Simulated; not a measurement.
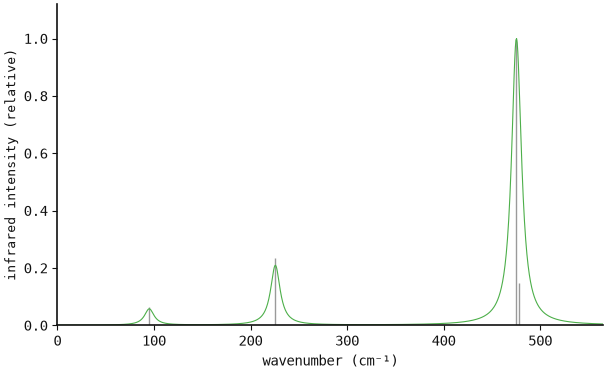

How it was computed, with an electronic-structure code: infrared-active and silent optical phonons at the zone centre of an insulator with atoms at rest in the given cell, intensity summed over the level, zero macroscopic field, imaginary frequencies are negative; PAW. Level: PBE, no spin polarisation.

- wave cutoff: 420 eV
- k mesh: 12×12×1
- occupations: fixed
- pressure: 0 GPa

Structure:
```yaml
crystal:
  lattice:
    - [3.86362, 0.00000, 0.00000]
    - [-1.93181, 3.34599, 0.00000]
    - [0.00000, 0.00000, 25.30337]
  atoms:
    - { symbol: Si, position: [0.33333, 0.66667, 0.20285] }
    - { symbol: Si, position: [0.66667, 0.33333, 0.70285] }
    - { symbol: Si, position: [0.33333, 0.66667, 0.57802] }
    - { symbol: Si, position: [0.66667, 0.33333, 0.07802] }
    - { symbol: Si, position: [0.00000, 0.00000, 0.95321] }
    - { symbol: Si, position: [0.00000, 0.00000, 0.45321] }
    - { symbol: Si, position: [0.33333, 0.66667, 0.82848] }
    - { symbol: Si, position: [0.66667, 0.33333, 0.32848] }
    - { symbol: Si, position: [0.33333, 0.66667, 0.92198] }
    - { symbol: Si, position: [0.66667, 0.33333, 0.42198] }
    - { symbol: Si, position: [0.00000, 0.00000, 0.04679] }
    - { symbol: Si, position: [0.00000, 0.00000, 0.54679] }
    - { symbol: Si, position: [0.33333, 0.66667, 0.29715] }
    - { symbol: Si, position: [0.66667, 0.33333, 0.79715] }
    - { symbol: Si, position: [0.33333, 0.66667, 0.67152] }
    - { symbol: Si, position: [0.66667, 0.33333, 0.17152] }
```

**Figure.** Infrared spectrum of the zone-centre phonons for Si, space group P6_3/mmc (No. 194). Lines are broadened by Lorentzians of 12 cm⁻¹ full width; the spectrum is scaled to its strongest line. These are zero-field (TO) frequencies; inactive modes don't show.

The strongest infrared line is at 475.1 cm⁻¹, followed by 225.7 (23 % of it), 478.1 (15 % of it) and 95.1 (6 % of it).

Caveats: a crossing between the sampled k points may be missed.

Cost: the PBE phonon run behind this took 19 min of wall time on one thread of Arm Neoverse V2, with a peak memory of 2 GiB. The command was `dft run input.yaml --threads 1 --pin off --max-ram 2560MiB --backend cpu --events-out ev --progress --plain --runs-dir out`. The host was shared, and the program was a development build.
